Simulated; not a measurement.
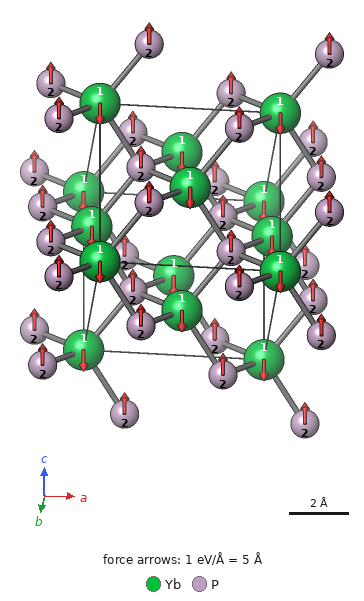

A changed version of solid YbP (built on the zincblende type), with the computed forces as red arrows. Besides, the cell is strained by +1.0 % along [1 1 0], −1.0 % along [1 −1 0], none along the third axis (volume 0.0 %). The picture is a ball-and-stick view of the conventional cell (4 times the calculation's cell), seen from a free direction. Lengths and directions refer to the drawn axes.

All numbers below come from an electronic-structure code, DFT PBEsol, scalar-relativistic, plane waves, PAW. (plane-wave cutoff 420 eV; k-point mesh 10 × 10 × 10; occupations gaussian; smearing width 0.05 eV; collinear spin)

**How do the forces relate to the distortion?**

The atoms keep their fractional coordinates. No relaxation follows. Energy change: +1.3 meV per atom. The pressure goes from 0.0 to 0.0 GPa. The principal stresses (compression positive) are 0.7 GPa along [1 −1 0], −0.7 GPa along [1 1 0], none along the third axis. The largest forces, 0.17 eV/Å, act on Yb1 and P2; on Yb1 it points along −c. The absolute magnetisation stays at 1.00 μB per cell. Near-neighbour distances before and after: P–Yb 2.682 → 2.664 to 2.700 Å. The space group (tolerance 0.01 Å) goes from F-43m (No. 216) to Imm2 (No. 44).

Limits of the set-up: 4f states are treated without a Hubbard U.

Of two timed runs behind this (PBEsol single point; inputs of 2 atoms), the shorter needed 11 s of wall time and the longer 37 s, on 4 threads (processor not recorded). The program was a development build.
